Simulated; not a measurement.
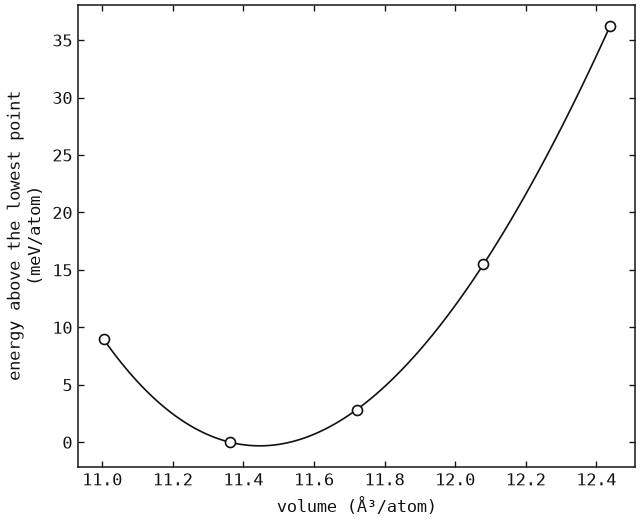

The picture above shows the energy above the lowest point against volume.

How it was computed, with a development build: equation of state of a cubic crystal from periodic Kohn-Sham density functional theory without spin, third-order Birch-Murnaghan fit to the free energies; pressure corrected for the finite basis. Level: r2SCAN.

For which of these solids was it computed?
A. Nb, Im-3m (No. 229)
B. Cu, Fm-3m (No. 225)
C. HO₂, Fm-3m (No. 225)

Answer. B, Cu: energy above the lowest point from 0.0 meV/atom to 36.2 meV/atom, V0 11.45 Å³/atom, B0 161 GPa. The others give: Nb, energy above the lowest point from 0.0 meV/atom to 64.0 meV/atom, V0 18.08 Å³/atom, B0 173 GPa; HO₂, energy above the lowest point from 0.0 meV/atom to 13.8 meV/atom, V0 6.203 Å³/atom, B0 176 GPa.

For Cu, limits of the calculation: modest k-mesh, values are not fully converged in k.

For HO₂, limits of the calculation: cubic model structure, not the ambient form.

For Nb, limits of the calculation: modest k-mesh, values are not fully converged in k.
